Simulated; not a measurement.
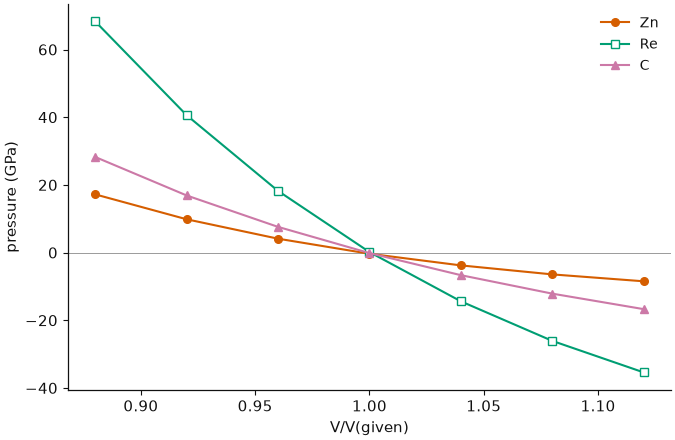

How it was computed, with an electronic-structure code: plane-wave DFT, scalar-relativistic PAW made under PBE with cores redone for the functional, no dispersion; the given relaxed cell is scaled uniformly, energy at zero smearing counts from the unscaled cell, pressure at the given Fermi-Dirac smearing is positive in compression. Level: LDA, no spin polarisation.

wave cutoff 420 eV; smearing width 0.1 eV.

**Figure.** Pressure against V/V(given), with one curve for each element, for C, Re and Zn (all in space group Fm-3m (No. 225)).

Settings that differ: Zn: k mesh 16×16×16; Re: k mesh 16×16×16; C: k mesh 20×20×20; V(given) differs: Zn 13.56 Å³/atom, Re 14.38 Å³/atom, C 6.86 Å³/atom.

The fitted equilibrium volumes, smallest first, are C 6.86, Zn 13.50, Re 14.38 Å³/atom. The fitted bulk moduli, smallest first, are Zn 100, C 178, Re 404 GPa. For Zn, the pressure falls from 17.20 GPa at V/V(given) 0.88 to −8.49 GPa at 1.12, and changes sign near 1.00. For Re, the pressure falls from 68 GPa at V/V(given) 0.88 to −35 GPa at 1.12, and changes sign near 1.00. For C, the pressure falls from 28.25 GPa at V/V(given) 0.88 to −16.72 GPa at 1.12, and changes sign near 1.00.

Time and hardware: 21 timed runs behind this took 0.63 to 1.1 s of wall time each (median 0.71 s), on 2 threads of Arm Neoverse N1 or Arm Neoverse V2 (where recorded). Some hosts were shared, so the times are rough. The program was a development build.
